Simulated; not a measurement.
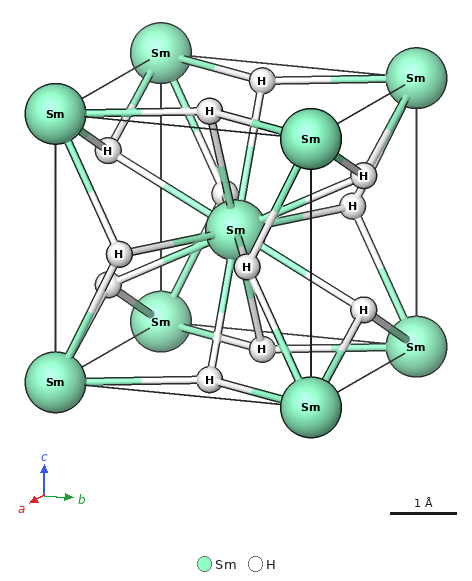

Lattice vibrations of solid SmH3 (a generated structure), space group Pm-3n (No. 223), at the zone centre. The picture is a ball-and-stick view of the cell of the calculation, seen slightly off an axis.

All numbers below come from DFT PBE, scalar-relativistic, plane waves, PAW; 4f electrons in the core of a trivalent norm-conserving potential.

The input:
```yaml
crystal:
  lattice:
    - [4.2423168912, 0.0, 0.0]
    - [0.0, 4.2423168912, 0.0]
    - [0.0, 0.0, 4.2423168912]
  atoms:
    - { symbol: Sm, position: [0.0, 0.0, 0.0] }
    - { symbol: Sm, position: [0.5, 0.5, 0.5] }
    - { symbol: H, position: [0.25, 0.5, 0.0] }
    - { symbol: H, position: [0.75, 0.5, 0.0] }
    - { symbol: H, position: [0.0, 0.25, 0.5] }
    - { symbol: H, position: [0.0, 0.75, 0.5] }
    - { symbol: H, position: [0.5, 0.0, 0.25] }
    - { symbol: H, position: [0.5, 0.0, 0.75] }
basis:
  ecutwfc: 690
kpoints:
  mp_grid: { grid: [8, 8, 8] }
hamiltonian:
  xc: pbe
  pseudopotentials:
    kind: paw
    paw: { Sm: "pseudopotentials/pbe/nc/lanthanide_3plus/Sm.nc.paw" }
scf:
  occupations: { method: gaussian, width: 0.01 }
output:
  eigenvalues: true
phonons:
  method: dfpt
  eigenvectors: true
  qmesh: [2, 2, 2]
  temperatures: { t_max: 1000, t_step: 100 }
  qpath:
    path:
      - [[0.0, 0.0, 0.0], [0.0, 0.5, 0.0], [0.5, 0.5, 0.0], [0.0, 0.0, 0.0], [0.5, 0.5, 0.5], [0.0, 0.5, 0.0]]
      - [[0.5, 0.5, 0.5], [0.5, 0.5, 0.0]]
    npoints: 8
```

Launched with:
```bash
dft run input.yaml --threads 1 --pin off --max-ram 2560MiB --backend cpu --events-out ev --progress --plain --runs-dir out
```

Frequencies are those without the non-analytic (LO–TO) term.

Q: Give the spectrum at this point.

A: The calculation's cell holds 8 atoms, so there are 21 optical modes, in 8 levels. The optical modes span 2T₂u + 2T₁u + T₁g + T₂g + A₂g + E_g. No level is unstable.

```csv
level,symmetry,frequency (cm⁻¹),activity
1,T₂u,135,silent
2,T₁u,407,infrared-active
3,T₁u,768,infrared-active
4,T₂u,869,silent
5,T₁g,909,silent
6,T₂g,938,Raman-active
7,A₂g,1137,silent
8,E_g,1153,Raman-active
```

The modes drawn as arrows (one member of each degenerate set), 6 of the levels:

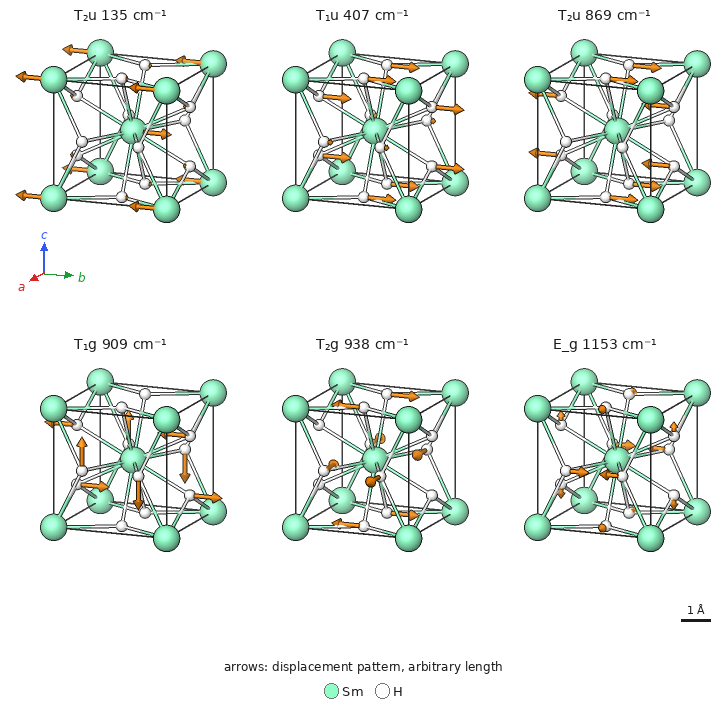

Timing: the PBE phonon run behind this needed 18 min of wall time on one thread of Intel Xeon at 2.7 GHz, with a peak memory of 2 GiB. The host was shared, so the time is rough. The program was a development build.
